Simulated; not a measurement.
**SiC3: single-point calculation**

The run: single-point calculation of SiC3 (4 atoms in the cell). Method and program: DFT, r2SCAN, plane waves, PAW, no spin polarisation.

The structure was built on a prototype by a generator. The geometry comes from this level: r2SCAN. It belongs to a series of runs on one base structure; here: hamiltonian.xc = r2scan.

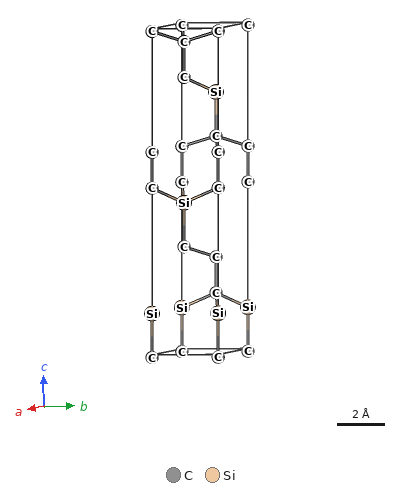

Fig. 1: The structure (ball-and-stick view of the cell 3 times as large as that of the calculation, set on its symmetry axes, seen at an oblique angle). Near neighbours in the crystal (not all of them lie inside the picture): C has 3 C at 1.72 Å and 1 Si at 1.89 Å; C has 1 C at 1.54 Å and 3 Si at 1.79 Å; C has 4 C at 1.54 to 1.72 Å; Si has 4 C at 1.79 to 1.89 Å.

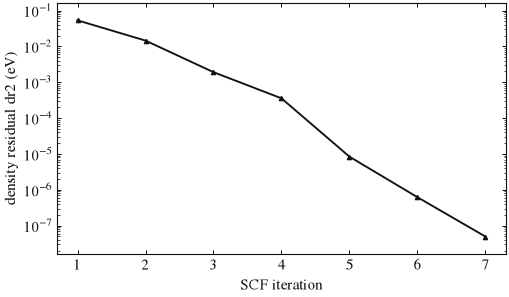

Fig. 2: Convergence of the self-consistent field: density residual dr2 against the SCF iteration. The residual falls at every step.

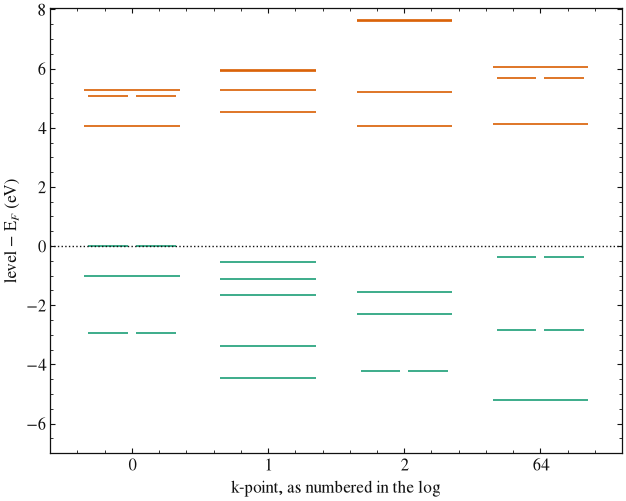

Fig. 3: Kohn–Sham levels near the Fermi level (dotted) at the few k-points that the log prints; levels within 0.02 eV of each other stand side by side. Among these points the highest filled and lowest empty levels are 4.04 eV apart; the gap on the full mesh, 1.90 eV, has an edge at a point that isn't printed.

These pictures come from the run below.

## The input
```yaml
crystal:
  lattice:
    - [1.4154339595, 0.8172011775, 4.6700734293]
    - [-1.4154339595, 0.8172011775, 4.6700734293]
    - [0.0, -1.6344023551, 4.6700734293]
  atoms:
    - { symbol: C, position: [1.0082378924, 0.0082378924, 0.0082378924] }
    - { symbol: C, position: [0.4889604674, 0.4889604674, 0.4889604674] }
    - { symbol: C, position: [0.3791724033, 0.3791724033, 0.3791724033] }
    - { symbol: Si, position: [0.8736292368, 0.8736292368, 0.8736292368] }
kpoints:
  mp_grid: { grid: [8, 8, 8] }
hamiltonian:
  xc: r2scan
scf:
  occupations: { method: fixed }
  n_extra_bands: 5
output:
  forces: true
  stress: true
  eigenvalues: true
```

Launch command:
```bash
dft run input.yaml --threads 4 --pin off --max-ram 3686MiB --backend cpu --events-out ev --progress --plain --runs-dir out
```

## The program's output
```
basis.fft_grid_basis auto: the FFT boxes are laid along the combinations [[1, 0, -1], [0, 1, -1], [0, 0, 1]] of the cell's own vectors, 2.831, 2.831 and 4.948 Å long. The dense box has 24×24×40 points. Along the cell's own vectors, as sized, it would have 40×40×40, 2.78 times as many. Of the 6 symmetry operations that the crystal satisfies within crystal.symmetry.tolerance (time reversal apart; of a slab, those that keep its plane) the dense box along the cell's own vectors carries 6, and the one as laid loses 4 of those. basis.fft_grid_basis: typed keeps the cell's own vectors: state it where this run's energies or levels are differenced outside the engine with another run's, or held beside a run that keeps those vectors.
scf.n_extra_bands = 5 over 8 filled bands (N_el = 16.0): the run solves 13 bands
Engine: dft, aarch64-unknown-linux-gnu
Pseudopotentials: kind: paw
Pseudopotential: C, paw, valence charge 4, recommended cutoff 500 eV (meta_gga), C.paw
Pseudopotential: Si, paw, valence charge 4, recommended cutoff 500 eV (meta_gga), Si.paw
Functional definition: r2SCAN
  parameter k0 = 0.174
  parameter k1 = 0.065
  parameter a1 = 4.9479
  exchange = r2scan_x(k0 = k0, k1 = k1, a1 = a1)
  correlation = r2scan_c
Crystal: 4 atoms, lattice volume = 32.411 Å³
Basis set: ecut = 500 eV, 821 PW (Γ), FFT grids on a1−a3, a2−a3, a3, exchange–correlation on 96×96×160 points (64 copies of the dense FFT grid, shifted against one another)
Bands: 13, of which v1, the nominal top of the filled ones, is band 8 counted from 1 (7 counted from 0)
Symmetry: 6 space group operations
Space group: R3m (ITA 160), of the structure as read, at distance tolerance 3.2e-5 Å
k-points: 65 of 512 (time reversal used)
Non-local potential: C, projectors of the file, l = 0: 2, l = 1: 2, l = 2: 1
Non-local potential: Si, projectors of the file, l = 0: 2, l = 1: 2, l = 2: 2
PAW form: soft (Blöchl's): semilocal exchange-correlation on the pseudo side does not see the compensation charge
PAW frozen core: C, regenerated for the run's functional (the file was generated under x = pbe(κ = 0.804, μ = 0.2195149727645171), c = pbe(β = 0.06672455060314922))
PAW frozen core: Si, regenerated for the run's functional (the file was generated under x = pbe(κ = 0.804, μ = 0.2195149727645171), c = pbe(β = 0.06672455060314922))
PAW one-centre angular grid: C, 302 points (default); XC on 239 of its mesh's 2573 points in the sphere
PAW one-centre angular grid: Si, 302 points (default); XC on 160 Gauss nodes
Initial density: superposition of atomic densities (neutral atoms: chi_scale 0, normalization atom), corrected by the library's trained network
Initial wavefunctions: pseudopotential atomic-orbital guess
Functional: x = r2scan, c = r2scan; τ floored in thin density (d = 2e-4 eV/Å³)
SCF iter   1: F=—  HF=-1392.053267 eV  |F-HF|=—  |Δ(HF+E_count)|=         —  Δρ=1.04e-2  dr2=5.32e-2  dr2_τ=4.92e-1  ethr=1.77e-3  ⟨swp⟩=5.5  Hψ=4705  notcnv=0  defer=183
preconditioner: auto → none  [insulator: Δε(μ)=1.915 eV  Ē_g=14.703 eV  n_scr=2 (ndim 8)  ℏωp=26.1 eV  f_vac=0.000  ε∞_Penn≈4.1]
SCF iter   2: F=—  HF=-1392.135561 eV  |F-HF|=—  |Δ(HF+E_count)|=   8.23e-2  Δρ=6.99e-3  dr2=1.45e-2  dr2_τ=1.60e-3  ethr=3.33e-4  ⟨swp⟩=2.0  Hψ=1977  notcnv=0  defer=187
SCF iter   3: F=—  HF=-1392.133176 eV  |F-HF|=—  |Δ(HF+E_count)|=   2.39e-3  Δρ=3.47e-3  dr2=1.91e-3  dr2_τ=1.36e-4  ethr=9.03e-5  ⟨swp⟩=2.1  Hψ=1242  notcnv=0  defer=190
SCF iter   4: F=—  HF=-1392.133346 eV  |F-HF|=—  |Δ(HF+E_count)|=   1.70e-4  Δρ=1.07e-3  dr2=3.56e-4  dr2_τ=5.72e-5  ethr=1.19e-5  ⟨swp⟩=2.4  Hψ=1337  notcnv=0  defer=190
SCF iter   5: F=—  HF=-1392.133271 eV  |F-HF|=—  |Δ(HF+E_count)|=   7.49e-5  Δρ=1.72e-4  dr2=8.40e-6  dr2_τ=4.18e-7  ethr=2.22e-6  ⟨swp⟩=2.1  Hψ=1318  notcnv=0  defer=190
SCF iter   6: F=—  HF=-1392.133272 eV  |F-HF|=—  |Δ(HF+E_count)|=   9.87e-7  Δρ=6.17e-5  dr2=6.22e-7  dr2_τ=6.38e-8  ethr=5.25e-8  ⟨swp⟩=2.1  Hψ=1268  notcnv=0  defer=65
SCF iter   7: F=-1392.133272 eV  HF=-1392.133272 eV  |F-HF|=3.00e-8  |Δ(HF+E_count)|=   3.07e-7  Δρ=1.82e-5  dr2=4.97e-8  dr2_τ=4.11e-9  ethr=6.25e-10  ⟨swp⟩=10.0  Hψ=4995  notcnv=0
SCF 1 converged in 7 iterations: F = -1392.133272 eV  dr2 = 4.97e-8
  greatest PAW one-centre occupation: 0.674 electrons in one spin orbital (limit 2), on the C atom at site 1 (counted from 0), in its partial waves of l = 0
SCF converged after 7 iterations
Free energy (F): -1392.133272 eV
Harris-Foulkes:  -1392.133272 eV  (|F-HF|=3.00e-8)
Internal energy: -1392.133272 eV  (E = F + TS)
E sigma→0 (E₀):  -1392.133272 eV
Fermi energy:    11.209645 eV
--- Per-component energies (eV) ---
  E_band       = 49.886747
  E_kinetic    = 314.318119
  E_local      = -253.247918  (includes V_loc(G=0)·N_el)
  E_nonlocal   = 103.816877
  E_hartree    = 71.532002
  E_xc         = -195.815428
  E_vxc        = -248.977788  (∫ρ·V_xc dr)
  E_paw        = -821.317659  (= ΣΔE_a)
  E_vpaw       = -21.584646  (= ΣTr[D̂ρ^β])
  E_aug_tail   = 0.000017  (compensation charges beyond the density's cutoff)
  E_vtau       = 12.498641  (kinetic-family band-sum trace: ∫τ·v_τ [+ j·A + Jᵃ·Aᵃ] dr)
  E_ewald      = -611.268529
  E_core_change = -0.150754  (= ΣΔE_core)
  E_smearing   = -0.000000  (= −TS)
  E_closure    = 0.000000  (closes the sum)
  Σ components = -1392.133272   (vs F -1392.133272, Δ=0.00e0)
--- Forces (eV/Å), atoms counted from 1 ---
  atom   1  C     -0.00000000    -0.00000000     0.00057773
  atom   2  C      0.00000000    -0.00000000     0.00189746
  atom   3  C      0.00000000     0.00000000    -0.00020430
  atom   4  Si     0.00000000     0.00000000    -0.00242707
  max |Σ_I F_I| component: 1.56e-4 eV/Å
--- Stress (GPa, compression-positive) ---
        0.010378       0.000000       0.000000
        0.000000       0.010378       0.000000
        0.000000       0.000000      -0.009062
  P = ⅓ Tr σ = 0.0039 GPa (0.039 kbar)
--- Band table (eV; the first three rows and the last of 65) ---
  k-point 0: bands = ["-8.2637", "-3.3811", "-0.5816", "8.2746", "8.2746", "10.2102", "11.2096", "11.2096", "15.2527", "16.2805", "16.2805", "16.4802", "20.1309"]
  k-point 1: bands = ["-7.9381", "-3.1505", "-0.2401", "6.7602", "7.8439", "9.5662", "10.0876", "10.6572", "15.7314", "16.4922", "17.1365", "17.1702", "19.4605"]
  k-point 2: bands = ["-6.9822", "-2.4918", "0.6192", "4.1071", "6.9785", "6.9977", "8.9158", "9.6638", "15.2736", "16.4029", "18.8250", "18.8541", "19.4371"]
  k-point 64: bands = ["-7.5079", "-5.7702", "3.7242", "5.9977", "8.3688", "8.3688", "10.8381", "10.8381", "15.3346", "16.9026", "16.9026", "17.2532", "21.0406"]
```

## Summary

| quantity | value |
| --- | --- |
| outcome | converged |
| space group (tolerance 0.01 Å) | R3m (160) |
| electrons treated | 16 |
| free energy | −1392.1333 eV |
| Fermi energy | 11.210 eV |
| gap on the k-point mesh | 1.90 eV |
| pressure | 0.00 GPa |
| largest force (length of the vector) | 0.002 eV/Å |
| hardware | 4 threads of an Arm (aarch64) CPU, shared host |
| wall time | 3.7 s (CPU time 13 s) |
| peak memory | 0.46 GiB |

## Notes

Settings noted for this run: hamiltonian.xc = r2scan.
